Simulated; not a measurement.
# Run report: EuO, single-point calculation (part 3 of 3)

EuO (slab, 8 atoms in the cell); DFT, PBE, dispersion d4, plane waves, PAW, spin-polarised; cutoff 420 eV, 12×12×1 k-mesh, Gaussian smearing of 0.1 eV, collinear spins.

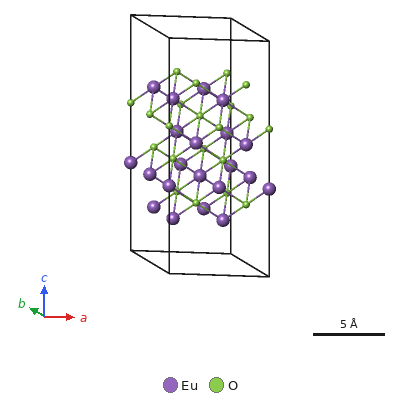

Figure 1. The input geometry (ball-and-stick view of the 2 × 2 repeat of the cell, with the vacuum cut short, seen slightly off an axis).

**Output, continued**
```
SCF iter  38: F=-37345.865412 eV  HF=-37345.865413 eV  |F-HF|=9.26e-7  |Δ(HF+E_count)|=   3.61e-8  Δρ=4.80e-6 (↑4.80e-6 ↓8.31e-7)  dr2=5.40e-7  dr2_m=1.23e-8  M=27.585 μB ∫|m|=29.150 μB  β_m=1.00  ethr=3.40e-11  p=-0.307 e·Å  D=-1.98e-1 V/Å  ΔV_dip=5.00 eV  dr2_dipole=4.01e-7  V_vac-E_F(+/−)=8.38/3.38 eV  ⟨swp⟩=2.1  Hψ=4129  notcnv=0  κ⁻¹=6.0e-6(r=4)
SCF iter  39: F=-37345.865412 eV  HF=-37345.865413 eV  |F-HF|=4.12e-7  |Δ(HF+E_count)|=   7.32e-9  Δρ=5.85e-6 (↑5.85e-6 ↓4.06e-7)  dr2=3.23e-7  dr2_m=2.14e-8  M=27.585 μB ∫|m|=29.150 μB  β_m=1.00  ethr=3.40e-11  p=-0.307 e·Å  D=-1.98e-1 V/Å  ΔV_dip=5.00 eV  dr2_dipole=8.25e-8  V_vac-E_F(+/−)=8.38/3.38 eV  ⟨swp⟩=2.2  Hψ=4158  notcnv=0  κ⁻¹=1.1e-6(r=5)
SCF iter  40: F=-37345.865412 eV  HF=-37345.865413 eV  |F-HF|=2.37e-7  |Δ(HF+E_count)|=   1.54e-9  Δρ=5.57e-6 (↑5.57e-6 ↓3.38e-7)  dr2=1.80e-7  dr2_m=1.92e-8  M=27.585 μB ∫|m|=29.150 μB  β_m=1.00  ethr=3.40e-11  p=-0.307 e·Å  D=-1.98e-1 V/Å  ΔV_dip=5.00 eV  dr2_dipole=5.26e-8  V_vac-E_F(+/−)=8.38/3.38 eV  ⟨swp⟩=1.9  Hψ=3362  notcnv=0  κ⁻¹=4.4e-7(r=6)
SCF iter  41: F=-37345.865412 eV  HF=-37345.865413 eV  |F-HF|=1.06e-7  |Δ(HF+E_count)|=   3.72e-9  Δρ=2.94e-6 (↑2.94e-6 ↓2.27e-7)  dr2=7.22e-8  dr2_m=5.39e-9  M=27.585 μB ∫|m|=29.150 μB  ethr=3.40e-11  p=-0.307 e·Å  D=-1.98e-1 V/Å  ΔV_dip=5.00 eV  dr2_dipole=3.35e-8  V_vac-E_F(+/−)=8.38/3.38 eV  ⟨swp⟩=3.4  Hψ=9200  notcnv=0
SCF 1 converged in 41 iterations: F = -37345.865412 eV  dr2 = 7.22e-8
  greatest PAW one-centre occupation: 1.001 electrons in one spin orbital (limit 2), on the Eu atom at site 0 (counted from 0), in its partial waves of l = 0
SCF converged after 41 iterations
an eigenvalue changed by more than its tolerance at an iteration that met the thresholds in force, so the SCF went on 2 times, its first undamped step at iteration 34: the last check found none over its tolerance
Magnetization: 27.5847 μB (59.7924 up, 32.2076 down)
Absolute magnetization: 29.1498 μB (∫|ρ↑−ρ↓|, with the PAW one-centre terms)
Spin contamination: 0.3965 ħ² per cell (⟨S²⟩ above its minimum at these occupations)
Per-site moments (μB) at R_I (Å): [(6.729558354600734, 1.0438815399081551), (-0.06312404837123517, 1.0438815399081551), (6.5860062680334295, 1.0438815399081545), (-0.07677699950843168, 1.043881539307347), (6.5655774919281455, 1.043881539307347), (-0.0915717443087195, 1.0438815399081545), (6.325143014311332, 1.0438815399081545), (-0.483610634282773, 1.0438815399081551)]
Free energy (F): -37345.865412 eV
Harris-Foulkes:  -37345.865413 eV  (|F-HF|=1.06e-7)
Internal energy: -37345.824049 eV  (E = F + TS)
E sigma→0 (E₀):  -37345.844731 eV
Entropy (-TS):   -0.041363 eV (-5.170 meV/atom)
Fermi energy:    3.580892 eV
Dipole field:    D = -0.198429 V/Å  (p = -0.306853 e·Å, saw-weighted, corrected)
Work function:   Φ+ = 8.3797 eV   Φ− = 3.3738 eV
Levels:          The Fermi level and band energies are counted from a zero that moves with the ramp; work functions are not
--- Per-component energies (eV) ---
  E_band       = -692.860433
  E_kinetic    = 2127.322400
  E_local      = -92171.806663  (includes V_loc(G=0)·N_el)
  E_nonlocal   = 2040.780199
  E_hartree    = 44760.134951
  E_xc         = -1019.187029
  E_vxc        = -1207.541422  (∫ρ·V_xc dr)
  E_paw        = -26158.258075  (= ΣΔE_a)
  E_vpaw       = -995.579090  (= ΣTr[D̂ρ^β])
  E_aug_tail   = 0.009589  (compensation charges beyond the density's cutoff)
  E_efield     = 0.030444  (sawtooth field / dipole correction)
  E_vefield    = -6.317252  (∫n·V_field dr)
  E_ewald      = 33076.720943
  E_disp       = -1.570808  (pairwise vdW)
  E_smearing   = -0.041363  (= −TS)
  E_closure    = -0.000000  (closes the sum)
  Σ components = -37345.865412   (vs F -37345.865412, Δ=0.00e0)
--- Forces (eV/Å), atoms counted from 1 ---
  atom   1  Eu    -0.00000000    -0.00000000     0.08046794
  atom   2  O     -0.00000000    -0.00000000     0.08393500
  atom   3  Eu    -0.00000000    -0.00000000    -0.02894732
  atom   4  O      0.00000000     0.00000000    -0.01523982
  atom   5  Eu    -0.00000000    -0.00000000     0.17435447
  atom   6  O     -0.00000000     0.00000000    -0.75729715
  atom   7  Eu    -0.00000000     0.00000000     4.44105339
  atom   8  O     -0.00000000    -0.00000000    -3.97826133
  max |Σ_I F_I| component: 6.52e-5 eV/Å
--- Band table (eV; the first three rows and the last of 38) ---
  k-point 0 ↑: bands = ["-38.2196", "-37.9093", "-37.8124", "-37.3794", "-18.1010", "-17.5650", "-16.8622", "-16.6705", "-16.6705", "-16.3494", "-16.3494", "-16.2501", "-16.2501", "-16.1896", "-15.6626", "-15.6626", "-14.8786", "-14.1855", "-13.6956", "-11.1954", "-2.5123", "-1.7580", "-1.4208", "-1.4208", "-0.9620", "-0.9620", "-0.8302", "-0.4782", "-0.4782", "1.3830", "2.0379", "2.6161", "2.6161", "2.6519", "2.8039", "2.8835", "2.9217", "2.9217", "2.9742", "3.0115", "3.0115", "3.0243", "3.0369", "3.0369", "3.0862", "3.0862", "3.0910", "3.1572", "3.2271", "3.2271", "3.2485", "3.2692", "3.2809", "3.2809", "3.3033", "3.3279", "3.4372", "3.4372", "3.5939", "3.8100", "3.8100", "4.1523", "4.5879", "5.3312", "5.3388", "5.3388", "5.7071", "5.9890", "6.1207", "6.1207", "6.9292", "7.0976", "7.1203"]
  k-point 1 ↑: bands = ["-38.2147", "-37.9040", "-37.8079", "-37.3750", "-18.0632", "-17.5568", "-16.9032", "-16.7389", "-16.6847", "-16.4509", "-16.3656", "-16.3452", "-16.2608", "-16.1198", "-15.7535", "-15.6746", "-14.7648", "-14.1721", "-13.7260", "-11.1948", "-2.4039", "-1.7845", "-1.4002", "-1.3350", "-1.1300", "-0.9563", "-0.7067", "-0.5683", "-0.4858", "1.5220", "2.0855", "2.5901", "2.6224", "2.6449", "2.7955", "2.8760", "2.9183", "2.9250", "2.9709", "2.9886", "3.0116", "3.0237", "3.0266", "3.0493", "3.0755", "3.0867", "3.1073", "3.1472", "3.2039", "3.2177", "3.2403", "3.2593", "3.2759", "3.2768", "3.2961", "3.3444", "3.4135", "3.4368", "3.5758", "3.7233", "3.7870", "4.2121", "4.6817", "5.0678", "5.3928", "5.4961", "5.6538", "5.9899", "6.2617", "6.2898", "6.7658", "7.0716", "7.2262"]
  k-point 2 ↑: bands = ["-38.2013", "-37.8893", "-37.7956", "-37.3629", "-17.9622", "-17.5521", "-17.0589", "-16.9116", "-16.7230", "-16.6116", "-16.4510", "-16.4090", "-16.2907", "-16.0704", "-15.9556", "-15.7071", "-14.5580", "-14.1742", "-13.7914", "-11.1894", "-2.1568", "-1.7569", "-1.4498", "-1.3568", "-1.0868", "-0.9435", "-0.8012", "-0.5626", "-0.4967", "1.8515", "2.1801", "2.5418", "2.6235", "2.6396", "2.7740", "2.8604", "2.9098", "2.9233", "2.9415", "2.9652", "2.9989", "3.0093", "3.0546", "3.0551", "3.0604", "3.0839", "3.1253", "3.1322", "3.1609", "3.1794", "3.2234", "3.2258", "3.2584", "3.2677", "3.2968", "3.3285", "3.3799", "3.4275", "3.4790", "3.6410", "3.7391", "4.1150", "4.8077", "5.0426", "5.2867", "5.6841", "5.9356", "6.0389", "6.4756", "6.6583", "6.6663", "7.3202", "7.4614"]
  k-point 18 ↓: bands = ["-34.9647", "-34.7558", "-34.6881", "-34.3933", "-16.6208", "-16.4812", "-16.1609", "-14.9299", "-14.7789", "-14.7424", "-14.5948", "-14.4638", "-14.4392", "-14.1999", "-14.1671", "-13.7620", "-13.3779", "-13.2284", "-12.9197", "-11.6070", "-1.5992", "-1.4218", "-1.3416", "-0.9614", "-0.9556", "-0.8076", "-0.5812", "-0.4121", "-0.3908", "1.9427", "2.4117", "2.4949", "5.3419", "5.3510", "5.8443", "5.9909", "6.0894", "6.4294", "6.4872", "6.8172", "7.3316", "7.3653", "7.4704", "7.4737", "7.5591", "7.5730", "7.6336", "7.6367", "7.6565", "7.6759", "7.7034", "7.7198", "7.7273", "7.7380", "7.8135", "7.8394", "7.8612", "7.8885", "7.8947", "7.9232", "7.9234", "7.9609", "8.0320", "8.1765", "8.1885", "8.3422", "8.4797", "8.6657", "8.7718", "9.2551", "9.2798", "9.6084", "10.0235"]
```

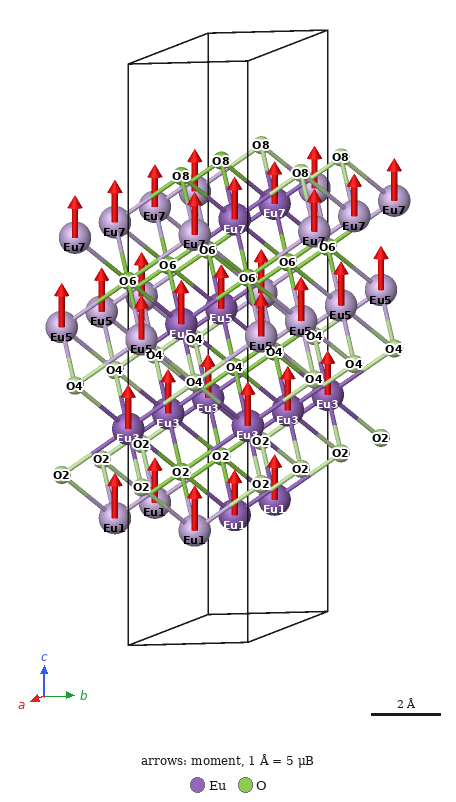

Figure 2. Magnetic moments of the sites as red arrows (ball-and-stick view of the 2 × 1 repeat of the cell, with the vacuum cut short, seen slightly off an axis; neighbours outside the cell are drawn fainter; atoms are numbered from 1 in the order of the input); small moments hardly show. The run is collinear, so the axis drawn is arbitrary. Site moments: Eu1 (6.73 μB); Eu3 (6.59 μB); Eu5 (6.57 μB); Eu7 (6.33 μB); O8 (−0.48 μB); O6 (−0.09 μB); O4 (−0.08 μB), among others. They are counted near the atoms and needn't add up to the moment of the cell.

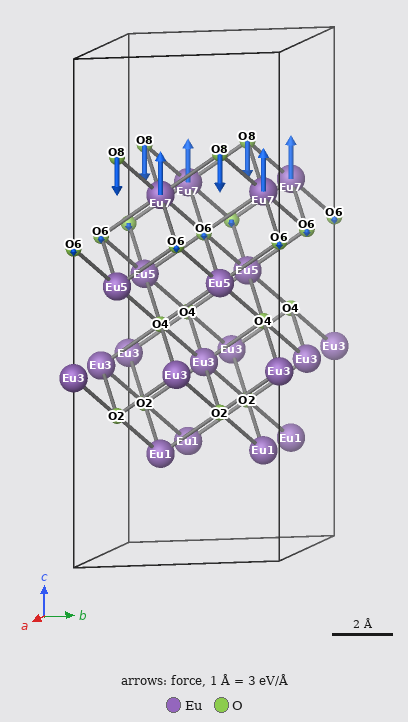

Figure 3. Forces on the atoms as blue arrows (ball-and-stick view of the 2 × 2 repeat of the cell, with the vacuum cut short, seen slightly off an axis; atoms are numbered from 1 in the order of the input); the smallest are left out. The largest act on Eu7 (4.44 eV/Å); O8 (3.98 eV/Å). The geometry is not a stationary point of this energy.

This output came from the following input.

**The input**
```yaml
crystal:
  lattice:
    - [3.5788398331, 0.0, 0.0]
    - [-1.7894199165, 3.0993662115, 0.0]
    - [0.0, 0.0, 25.2273867059]
  atoms:
    - { symbol: Eu, position: [0.3333333333, 0.6666666667, 0.2972959541], spin: 7.24 }
    - { symbol: O, position: [0.6666666667, 0.3333333333, 0.3552113958] }
    - { symbol: Eu, position: [0.0, 0.0, 0.4131268375], spin: 7.24 }
    - { symbol: O, position: [0.3333333333, 0.6666666667, 0.4710422792] }
    - { symbol: Eu, position: [0.6666666667, 0.3333333333, 0.5289577208], spin: 7.24 }
    - { symbol: O, position: [0.0, 0.0, 0.5868731625] }
    - { symbol: Eu, position: [0.3333333333, 0.6666666667, 0.6447886042], spin: 7.24 }
    - { symbol: O, position: [0.6666666667, 0.3333333333, 0.7027040459] }
basis:
  ecutwfc: 420
kpoints:
  mp_grid: { grid: [12, 12, 1] }
hamiltonian:
  xc: pbe
  dispersion: d4
scf:
  occupations: { method: gaussian, width: 0.1 }
  lower_state_search: "off"
output:
  forces: true
  eigenvalues: true
magnetization:
  spin_polarized: true
efield:
  axis: 3
  dipole_correction: true
  ramp_width: 0.04
```

Run as:
```bash
dft run input.yaml --threads 4 --pin off --max-ram 10240MiB --backend cpu --events-out ev --progress --plain --runs-dir out
```

**Key numbers**

```tsv
quantity	value
outcome	converged
electrons treated	92
free energy	−37345.8654 eV
Fermi energy	3.581 eV
gap on the k-point mesh	none (metallic)
net moment of the cell	27.58 μB
integrated absolute moment	29.15 μB
largest force (length of the vector)	4.441 eV/Å
hardware	4 threads of Intel Xeon @ 2.50GHz (Skylake/Cascade Lake), 189 GiB of memory available, shared host
wall time	1.9 min (CPU time 7 min)
peak memory	1.1 GiB
```

**Remarks**

Settings noted for this run: hamiltonian.dispersion set to d4.
